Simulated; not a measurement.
# Local modes: C on the Ga site, ionised in GaN

Aim: the local vibrational modes of C on the Ga site, ionised in GaN, and how they hang on mass.

Method: DFT LDA, scalar-relativistic, plane waves, PAW; PAW set soft_1.

**1. The host crystal**

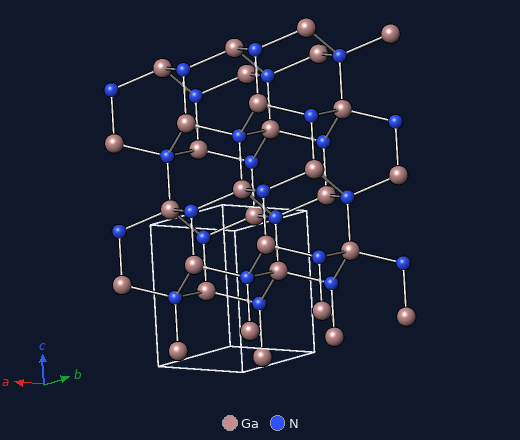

The starting structure, seen from a free direction (gallium pink, nitrogen blue). 2×3×2 cells are drawn. Some periodic images of atoms are drawn too.

**2. Relaxation of the host**

The host crystal is relaxed at the same level, and its lengths set those of the cells that follow.

Input file input.yaml:

```yaml
crystal:
  lattice:
    - [3.19, 0.0, 0.0]
    - [-1.595, 2.7626210381, 0.0]
    - [0.0, 0.0, 5.19]
  atoms:
    - { symbol: Ga, position: [0.3333333333, 0.6666666667, 0.0] }
    - { symbol: Ga, position: [0.6666666667, 0.3333333333, 0.5] }
    - { symbol: "N", position: [0.3333333333, 0.6666666667, 0.378] }
    - { symbol: "N", position: [0.6666666667, 0.3333333333, 0.878] }
kpoints:
  mp_grid: { grid: [12, 12, 6] }
hamiltonian:
  xc: lda
  pseudopotentials: { kind: paw, paw: { folder: soft_1 }, xc_functional: pbe }
scf:
  occupations: { method: gaussian, width: 0.02 }
output:
  forces: true
  stress: true
  eigenvalues: true
relax:
  adjacent_minimum: "off"
  f_tol: 0.002
  max_steps: 60
  cell: { stress_tol: 0.02 }
```

Launch:

```sh
$ dft run input.yaml --threads 16 --pin off --max-ram 40960MiB --backend cpu --events-out ev --progress --plain --runs-dir out
```

Numbers of over 12 decimals in the logs are rounded to 6 here.

The log of the run:

```text
The last accepted step is kept in <dir> (removed where the run ends without a failure and the disk answers)
Engine: dft, aarch64-unknown-linux-gnu
Pseudopotentials: kind: paw
Pseudopotential: Ga, paw, valence charge 13, recommended cutoff 420 eV (normal), soft_1/Ga.paw
Pseudopotential: N, paw, valence charge 5, recommended cutoff 420 eV (normal), soft_1/N.paw
Functional definition: SPW92
[...]
cell:  # Å, volume = 44.2005 Å³
    - [3.151646, 0, 0]
    - [-1.575823, 2.729406, 0]
    - [0, 0, 5.138325]
  atoms:
    - { symbol: Ga, position: [0.333333, 0.666667, 0.000801162] }
    - { symbol: Ga, position: [0.666667, 0.333333, 0.500801] }
    - { symbol: N, position: [0.333333, 0.666667, 0.377199] }
    - { symbol: N, position: [0.666667, 0.333333, 0.877199] }
[key lines of the parts left out:]
SCF converged after 5 iterations
Free energy (F): -8164.198047 eV
Fermi energy:    10.894982 eV
P = ⅓ Tr σ = -0.0020 GPa (-0.020 kbar)
```

Elapsed: 4.4 s, on 16 threads of Arm Neoverse V2, shared host; peak memory 0.61 GiB.

Relaxation path:

| step | energy less that of the first step (eV) | largest force component (eV/Å) | pressure (GPa) | volume (Å³) |
| --- | --- | --- | --- | --- |
| 1 | 0.0000 | 0.0666 | -6.41 | 45.74 |
| 2 | -0.0289 | 0.0484 | -2.62 | 44.81 |
| 3 | -0.0354 | 0.0166 | 0.17 | 44.19 |
| 4 | -0.0353 | 0.0101 | 0.01 | 44.22 |
| 5 | -0.0353 | 0.0001 | 0.00 | 44.22 |
| 6* | -0.0323 | 0.0000 | -0.10 | 44.22 |
| 7 | -0.0324 | 0.0000 | 0.00 | 44.20 |
| 8* | -0.0323 | 0.0000 | 0.00 | 44.20 |

Relaxation steps marked * repeat the geometry before them on a plane-wave basis chosen anew for their cell, so energy and pressure can jump there.

Forces are held to the 12 operations that the run works with; a distortion that breaks them can't arise in this run.

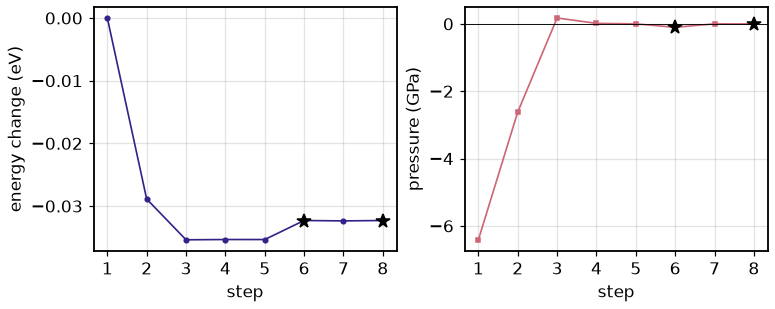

Energy and pressure along the relaxation. Stars mark steps on a basis chosen anew.

| conventional cell, symmetrised | before | after | change |
| --- | --- | --- | --- |
| a (Å) | 3.190 | 3.152 | -1.2 % |
| b (Å) | 3.190 | 3.152 | -1.2 % |
| c (Å) | 5.190 | 5.138 | -1.0 % |
| volume (Å³/atom) | 11.43 | 11.05 | -3.4 % |

This step gave:

```
pressure          : -0.001955 GPa
gap on the k-mesh : 2.134 eV
volume per atom   : 11.05 Å³
```

The largest force component left is 0.010 meV/Å.

(Continued in part 2 of 3.)

[Logs are printed without paths, hosts, clocks, repeated set-up lines and the standing remarks that a program may print on its own settings, such as how far it seeks lower states.]

[Hosts, paths, dates, database ids (printed as entryN), source tags and the programs' standing remarks are cut or masked in the printed files.]
